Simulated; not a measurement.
# Geometry relaxation, with input and output: Cu (part 1 of 2)

System: Cu (P-3m1, 8 atoms in the cell).
Method: DFT PBE, scalar-relativistic, plane waves, PAW, no spin polarisation.

The structure was built on a prototype by a generator; it need not be a known phase. It belongs to a series of runs on one base structure; here: stacking ABACACBC.

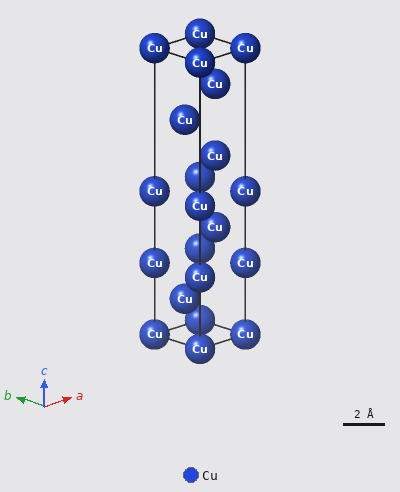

Figure 1. The input geometry (spheres-only view of the cell of the calculation, seen at an oblique angle).

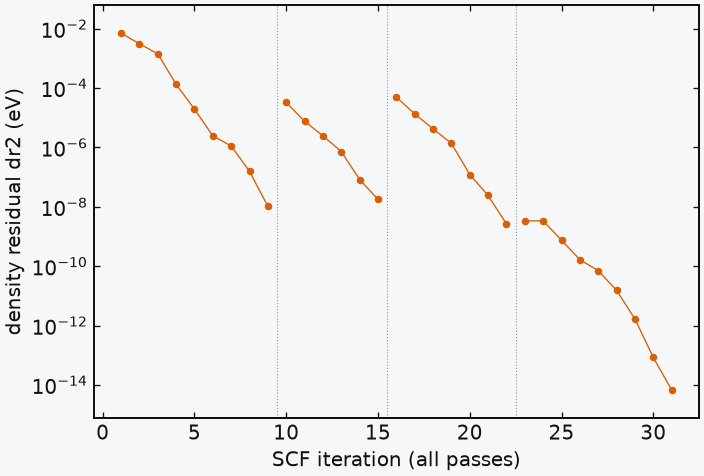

Figure 2. Convergence of the self-consistent field: density residual dr2 against the SCF iteration. The dotted lines part the SCF passes of the relaxation: geometry steps, rejected trials and re-solves on a re-selected basis. The passes take 9, 6, 7 and 9 iterations.

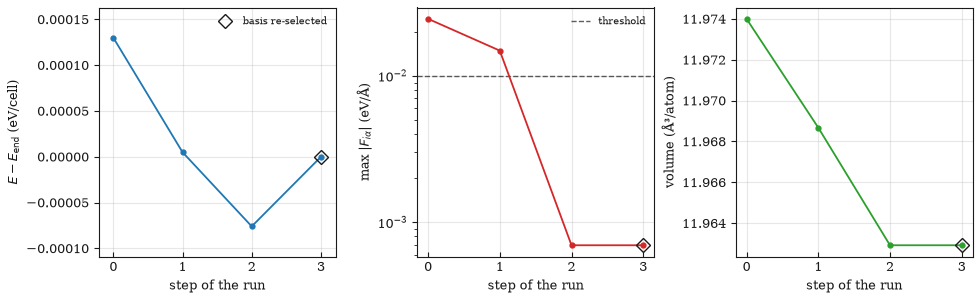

Figure 3. Progress of the relaxation, step by step (the first geometry is step 0 here and step 1 in the log). The energy falls by 0.2 meV per cell of the calculation in 2 geometry steps. Largest force component: 0.024 eV/Å at the start, 0.0007 eV/Å at the end. The pressure goes from −0.12 to 0.01 GPa. No atom moves by more than 0.005 Å relative to the cell. The volume changes by −0.1 %, with a = b 2.568 → 2.567 Å (0.0 %), c 16.774 → 16.767 Å (0.0 %). Among the contacts that change: Cu1–Cu8 2.568 → 2.563 Å. The space group stays P-3m1 (No. 164). A last SCF at the same geometry on a re-selected plane-wave basis shifts the energy by +0.1 meV per cell of the calculation. (Atoms are counted from 1 in the order of the input.)

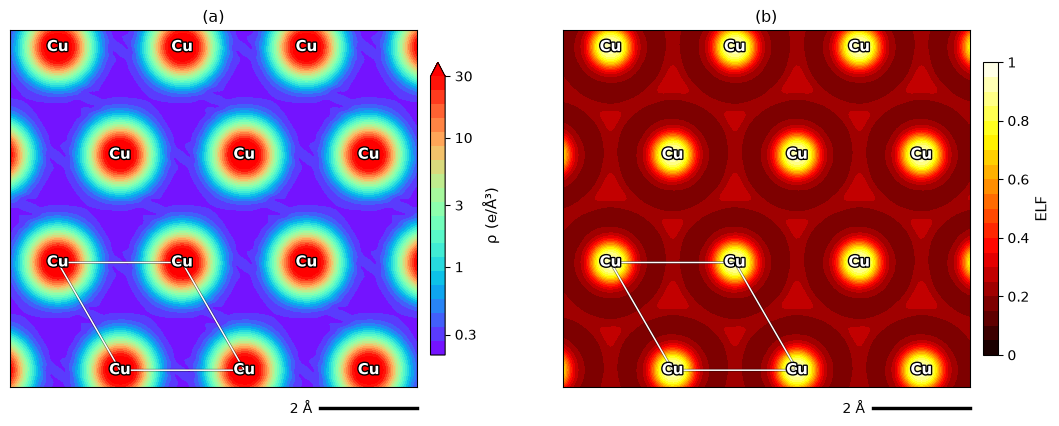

Figure 4. (a) valence charge density (pseudo); (b) ELF on the (001) plane of the conventional cell. The section cuts through Cu sites. Cu–Cu (2.57 Å): ρ is about 0.29 e/Å³ halfway, with its minimum of 0.26 e/Å³ about 1.2 Å from Cu; the ELF is about 0.20 at the midpoint; no shared electron pair. Away from the nuclei the density in this plane falls to 0.21 e/Å³ at its lowest. The strong features right at Cu lie inside the PAW spheres (semicore, d or f shells) and say nothing about bonding. The fields are those of the smooth PAW valence density.

The input that produced these results follows, with the program's output.

Input
```yaml
crystal:
  lattice:
    - [2.5679503869, 0.0, 0.0]
    - [-1.2839751935, 2.2239102707, 0.0]
    - [0.0, 0.0, 16.7735749942]
  atoms:
    - { symbol: Cu, position: [0.0, 0.0, 0.0] }
    - { symbol: Cu, position: [0.3333333333, 0.6666666667, 0.125] }
    - { symbol: Cu, position: [0.0, 0.0, 0.25] }
    - { symbol: Cu, position: [0.6666666667, 0.3333333333, 0.375] }
    - { symbol: Cu, position: [0.0, 0.0, 0.5] }
    - { symbol: Cu, position: [0.6666666667, 0.3333333333, 0.625] }
    - { symbol: Cu, position: [0.3333333333, 0.6666666667, 0.75] }
    - { symbol: Cu, position: [0.6666666667, 0.3333333333, 0.875] }
basis:
  ecutwfc: 420
kpoints:
  mp_grid: { grid: [18, 18, 3] }
hamiltonian:
  xc: pbe
scf:
  occupations: { method: gaussian, width: 0.1 }
output:
  forces: true
  stress: true
  eigenvalues: true
  populations: true
  write_density: true
  write_potential: true
  elf: true
  volumetric_format: npy
relax:
  adjacent_minimum: "off"
  f_tol: 0.01
  max_steps: 45
  cell: { stress_tol: 0.05 }
```

Command:
```bash
dft run input.yaml --threads 1 --pin off --max-ram 2560MiB --backend cpu --events-out ev --progress --plain --runs-dir out
```

Log
```
Engine: dft, x86_64-unknown-linux-gnu
Pseudopotentials: kind: paw
Pseudopotential: Cu, paw, valence charge 19, recommended cutoff 420 eV (normal), Cu.paw
Functional definition: PBE
  parameter kappa = 0.804
  parameter beta = 0.06672455060314922
  exchange = pbe_x(kappa = kappa, mu = beta*pi^2/3)
  correlation = pbe_c(beta = beta)
Crystal: 8 atoms, lattice volume = 95.792 Å³
Basis set: ecut = 420 eV, 1899 PW (Γ), exchange–correlation on 36×36×240 points (8 copies of the dense FFT grid, shifted against one another)
Bands: 92, of which v1, the nominal top of the filled ones, is band 76 counted from 1 (75 counted from 0)
Symmetry: 12 space group operations
Space group: P-3m1 (ITA 164), of the structure as read, at distance tolerance 4.6e-5 Å
k-points: 101 of 972
Non-local potential: Cu, projectors of the file, l = 0: 3, l = 1: 2, l = 2: 3, l = 3: 1
PAW form: soft (Blöchl's): semilocal exchange-correlation on the pseudo side does not see the compensation charge
PAW one-centre angular grid: Cu, 590 points (default); XC on 64 Gauss nodes
Initial density: superposition of atomic densities (neutral atoms: chi_scale 0, normalization atom), corrected by the library's trained network
Initial wavefunctions: pseudopotential atomic-orbital guess
Functional: x = pbe(κ = 0.804, μ = 0.2195149727645171), c = pbe(β = 0.06672455060314922)
SCF iter   1: F=—  HF=-53001.362053 eV  |F-HF|=—  |Δ(HF+E_count)|=         —  Δρ=1.66e-3  dr2=7.04e-3  ethr=1.77e-3  ⟨swp⟩=5.0  Hψ=29148  notcnv=0  defer=468
preconditioner: auto → Kerker (q_TF=auto, 2.947 Å⁻¹)  [metal: Δε(μ)=0.005 eV  Ē_g=10.696 eV  σ=0.100 eV  W_gap=0.03  n_scr=44 (ndim 8)  ℏωp=35.6 eV  f_vac=0.000  D(μ)=2.99/eV (n_scr^D=12)]
SCF iter   2: F=—  HF=-53001.362539 eV  |F-HF|=—  |Δ(HF+E_count)|=   4.86e-4  Δρ=7.74e-4  dr2=3.09e-3  ethr=4.63e-6  ⟨swp⟩=2.0  Hψ=14187  notcnv=0  defer=492
SCF iter   3: F=—  HF=-53001.362640 eV  |F-HF|=—  |Δ(HF+E_count)|=   1.01e-4  Δρ=5.38e-4  dr2=1.42e-3  ethr=2.03e-6  ⟨swp⟩=1.0  Hψ=8293  notcnv=0  defer=492
SCF iter   4: F=—  HF=-53001.362568 eV  |F-HF|=—  |Δ(HF+E_count)|=   7.24e-5  Δρ=1.76e-4  dr2=1.33e-4  ethr=9.36e-7  ⟨swp⟩=1.0  Hψ=8294  notcnv=0  defer=492
SCF iter   5: F=—  HF=-53001.362579 eV  |F-HF|=—  |Δ(HF+E_count)|=   1.14e-5  Δρ=6.99e-5  dr2=1.95e-5  ethr=8.75e-8  ⟨swp⟩=1.1  Hψ=8659  notcnv=0  defer=492
SCF iter   6: F=—  HF=-53001.362564 eV  |F-HF|=—  |Δ(HF+E_count)|=   1.49e-5  Δρ=3.05e-5  dr2=2.45e-6  ethr=1.29e-8  ⟨swp⟩=2.5  Hψ=12481  notcnv=0  defer=492
SCF iter   7: F=—  HF=-53001.362564 eV  |F-HF|=—  |Δ(HF+E_count)|=   1.24e-7  Δρ=1.82e-5  dr2=1.12e-6  ethr=1.61e-9  ⟨swp⟩=2.0  Hψ=12103  notcnv=0  defer=492
SCF iter   8: F=—  HF=-53001.362564 eV  |F-HF|=—  |Δ(HF+E_count)|=   5.78e-8  Δρ=7.51e-6  dr2=1.56e-7  ethr=7.36e-10  ⟨swp⟩=1.9  Hψ=10243  notcnv=0  defer=492
SCF iter   9: F=-53001.362564 eV  HF=-53001.362564 eV  |F-HF|=8.24e-9  |Δ(HF+E_count)|=   1.37e-8  Δρ=1.81e-6  dr2=1.03e-8  ethr=6.58e-11  ⟨swp⟩=11.2  Hψ=61825  notcnv=0
SCF 1 converged in 9 iterations: F = -53001.362564 eV  dr2 = 1.03e-8
  greatest PAW one-centre occupation: 1.000 electrons in one spin orbital (limit 2), on the Cu atom at site 4 (counted from 0), in its partial waves of l = 0
relax step   1: F+E_penalty+E_count = -53001.36256407 eV  Δ(F+E_penalty+E_count) = +0.000e0 eV  max|allowed force component| = 2.449e-2 eV/Å  Δτ_max = 0.0000 Å  P = -0.117 GPa  Ω = 95.792 Å³  (9 SCF iters, dr2 threshold 1.00e-7 eV, accepted)
Crystal: 8 atoms, lattice volume = 95.749 Å³
Initial density: handed on by an earlier stage of this run
Initial wavefunctions: those handed on with the density
iter 1 solved again at ethr=2.08e-8 eV; its pass at ethr=3.10e-3 eV (dr2=3.16e-5 eV) is discarded
SCF iter   1: F=—  HF=-53001.362679 eV  |F-HF|=—  |Δ(HF+E_count)|=         —  Δρ=2.49e-4  dr2=3.28e-5  ethr=2.08e-8  ⟨swp⟩=2.1  Hψ=30116  notcnv=0
preconditioner: auto → Kerker (q_TF=auto, 2.947 Å⁻¹)  [metal: Δε(μ)=0.005 eV  Ē_g=10.698 eV  σ=0.100 eV  W_gap=0.03  n_scr=44 (ndim 8)  ℏωp=35.6 eV  f_vac=0.000  D(μ)=3.02/eV (n_scr^D=12)]
SCF iter   2: F=—  HF=-53001.362692 eV  |F-HF|=—  |Δ(HF+E_count)|=   1.35e-5  Δρ=1.11e-4  dr2=7.57e-6  ethr=2.08e-8  ⟨swp⟩=2.2  Hψ=13559  notcnv=0
SCF iter   3: F=—  HF=-53001.362690 eV  |F-HF|=—  |Δ(HF+E_count)|=   2.76e-6  Δρ=4.84e-5  dr2=2.46e-6  ethr=4.98e-9  ⟨swp⟩=2.0  Hψ=16150  notcnv=0
SCF iter   4: F=—  HF=-53001.362689 eV  |F-HF|=—  |Δ(HF+E_count)|=   4.17e-7  Δρ=1.32e-5  dr2=7.26e-7  ethr=1.62e-9  ⟨swp⟩=2.9  Hψ=16686  notcnv=0
SCF iter   5: F=—  HF=-53001.362689 eV  |F-HF|=—  |Δ(HF+E_count)|=   3.85e-8  Δρ=2.46e-6  dr2=8.24e-8  ethr=4.77e-10  ⟨swp⟩=1.0  Hψ=9292  notcnv=0
SCF iter   6: F=-53001.362689 eV  HF=-53001.362689 eV  |F-HF|=1.78e-8  |Δ(HF+E_count)|=   1.25e-9  Δρ=1.59e-6  dr2=1.78e-8  ethr=2.77e-11  ⟨swp⟩=6.7  Hψ=50200  notcnv=0
SCF 2 converged in 6 iterations: F = -53001.362689 eV  dr2 = 1.78e-8
relax step   2: F+E_penalty+E_count = -53001.36268926 eV  Δ(F+E_penalty+E_count) = -1.252e-4 eV  max|allowed force component| = 1.486e-2 eV/Å  Δτ_max = 0.0011 Å  P = -0.056 GPa  Ω = 95.749 Å³  energy of the carried Pulay correction = +3.250e-5 eV  (6 SCF iters, dr2 threshold 4.22e-8 eV, accepted)
Crystal: 8 atoms, lattice volume = 95.703 Å³
iter 1 solved again at ethr=3.13e-8 eV; its pass at ethr=3.10e-3 eV (dr2=4.76e-5 eV) is discarded
SCF iter   1: F=—  HF=-53001.362789 eV  |F-HF|=—  |Δ(HF+E_count)|=         —  Δρ=3.14e-4  dr2=4.93e-5  ethr=3.13e-8  ⟨swp⟩=2.1  Hψ=30785  notcnv=0
preconditioner: auto → Kerker (q_TF=auto, 2.947 Å⁻¹)  [metal: Δε(μ)=0.005 eV  Ē_g=10.702 eV  σ=0.100 eV  W_gap=0.03  n_scr=44 (ndim 8)  ℏωp=35.6 eV  f_vac=0.000  D(μ)=3.02/eV (n_scr^D=12)]
SCF iter   2: F=—  HF=-53001.362799 eV  |F-HF|=—  |Δ(HF+E_count)|=   1.01e-5  Δρ=1.50e-4  dr2=1.35e-5  ethr=3.13e-8  ⟨swp⟩=2.0  Hψ=13487  notcnv=0
SCF iter   3: F=—  HF=-53001.362771 eV  |F-HF|=—  |Δ(HF+E_count)|=   2.81e-5  Δρ=6.15e-5  dr2=4.20e-6  ethr=8.91e-9  ⟨swp⟩=2.2  Hψ=16125  notcnv=0
SCF iter   4: F=—  HF=-53001.362770 eV  |F-HF|=—  |Δ(HF+E_count)|=   7.01e-7  Δρ=1.80e-5  dr2=1.37e-6  ethr=2.76e-9  ⟨swp⟩=2.7  Hψ=16370  notcnv=0
SCF iter   5: F=—  HF=-53001.362770 eV  |F-HF|=—  |Δ(HF+E_count)|=   1.08e-7  Δρ=3.11e-6  dr2=1.22e-7  ethr=9.01e-10  ⟨swp⟩=1.0  Hψ=9292  notcnv=0
SCF iter   6: F=—  HF=-53001.362770 eV  |F-HF|=—  |Δ(HF+E_count)|=   2.48e-9  Δρ=1.83e-6  dr2=2.40e-8  ethr=8.03e-11  ⟨swp⟩=1.0  Hψ=9292  notcnv=0
SCF iter   7: F=-53001.362770 eV  HF=-53001.362770 eV  |F-HF|=3.65e-9  |Δ(HF+E_count)|=   1.03e-9  Δρ=1.63e-6  dr2=2.64e-9  ethr=9.08e-12  ⟨swp⟩=6.4  Hψ=49497  notcnv=0
SCF 3 converged in 7 iterations: F = -53001.362770 eV  dr2 = 2.64e-9
relax step   3: F+E_penalty+E_count = -53001.36277020 eV  Δ(F+E_penalty+E_count) = -8.095e-5 eV  max|allowed force component| = 6.971e-4 eV/Å  Δτ_max = 0.0017 Å  P = +0.011 GPa  Ω = 95.703 Å³  energy of the carried Pulay correction = +6.762e-5 eV  (7 SCF iters, dr2 threshold 1.38e-8 eV, accepted)
Initial wavefunctions: pseudopotential atomic-orbital guess (no wavefunctions were taken with the density)
iter 1 solved again at ethr=9.06e-10 eV; its pass at ethr=3.10e-3 eV (dr2=1.38e-6 eV) is discarded
SCF iter   1: F=—  HF=-53001.362673 eV  |F-HF|=—  |Δ(HF+E_count)|=         —  Δρ=3.32e-6  dr2=3.34e-9  ethr=9.06e-10  ⟨swp⟩=4.3  Hψ=62427  notcnv=0
preconditioner: auto → Kerker (q_TF=auto, 2.947 Å⁻¹)  [metal: Δε(μ)=0.005 eV  Ē_g=10.703 eV  σ=0.100 eV  W_gap=0.03  n_scr=44 (ndim 8)  ℏωp=35.6 eV  f_vac=0.000  D(μ)=3.02/eV (n_scr^D=12)]
SCF iter   2: F=—  HF=-53001.362694 eV  |F-HF|=—  |Δ(HF+E_count)|=   2.14e-5  Δρ=2.30e-6  dr2=3.36e-9  ethr=2.20e-12  ⟨swp⟩=2.2  Hψ=17247  notcnv=0
SCF iter   3: F=—  HF=-53001.362694 eV  |F-HF|=—  |Δ(HF+E_count)|=  2.91e-11  Δρ=9.22e-7  dr2=7.45e-10  ethr=2.20e-12  ⟨swp⟩=1.0  Hψ=9292  notcnv=0
SCF iter   4: F=—  HF=-53001.362694 eV  |F-HF|=—  |Δ(HF+E_count)|=  2.91e-11  Δρ=2.40e-7  dr2=1.66e-10  ethr=1.00e-12  ⟨swp⟩=1.0  Hψ=9376  notcnv=0
iter 5 did not close the SCF: its close was put off for the readings that it lacked (scf_convergence_deferred on its scf_iter line)
SCF iter   5: F=-53001.362694 eV  HF=-53001.362694 eV  |F-HF|=8.00e-11  |Δ(HF+E_count)|=  1.46e-11  Δρ=1.90e-7  dr2=7.04e-11  ethr=1.00e-12  ⟨swp⟩=1.0  Hψ=9292  notcnv=0
iter 6 did not close the SCF: its close was put off for the readings that it lacked (scf_convergence_deferred on its scf_iter line)
SCF iter   6: F=-53001.362694 eV  HF=-53001.362694 eV  |F-HF|=7.28e-12  |Δ(HF+E_count)|=  7.28e-12  Δρ=4.38e-8  dr2=1.53e-11  ethr=1.00e-12  ⟨swp⟩=1.0  Hψ=9292  notcnv=0
iter 7 did not close the SCF: its close was put off for the readings that it lacked (scf_convergence_deferred on its scf_iter line)
SCF iter   7: F=-53001.362694 eV  HF=-53001.362694 eV  |F-HF|=7.28e-12  |Δ(HF+E_count)|=    0.00e0  Δρ=2.69e-8  dr2=1.66e-12  ethr=1.00e-12  ⟨swp⟩=1.0  Hψ=9292  notcnv=0
iter 8 did not close the SCF: its close was put off for the readings that it lacked (scf_convergence_deferred on its scf_iter line)
SCF iter   8: F=-53001.362694 eV  HF=-53001.362694 eV  |F-HF|=7.28e-12  |Δ(HF+E_count)|=  1.46e-11  Δρ=6.04e-9  dr2=8.42e-14  ethr=1.00e-12  ⟨swp⟩=1.0  Hψ=9292  notcnv=0
SCF iter   9: F=-53001.362694 eV  HF=-53001.362694 eV  |F-HF|=1.46e-11  |Δ(HF+E_count)|=  7.28e-12  Δρ=1.82e-9  dr2=6.78e-15  ethr=1.00e-12  ⟨swp⟩=2.4  Hψ=27930  notcnv=0
SCF 4 converged in 9 iterations: F = -53001.362694 eV  dr2 = 6.78e-15
```

Run time: the PBE cell relaxation behind this (8 atoms in its input) took 7.5 min of wall time on one thread of Intel Xeon at 2.5 GHz (Skylake/Cascade Lake), with a peak memory of 0.88 GiB. The host was shared, so the time is rough. The program was a development build.
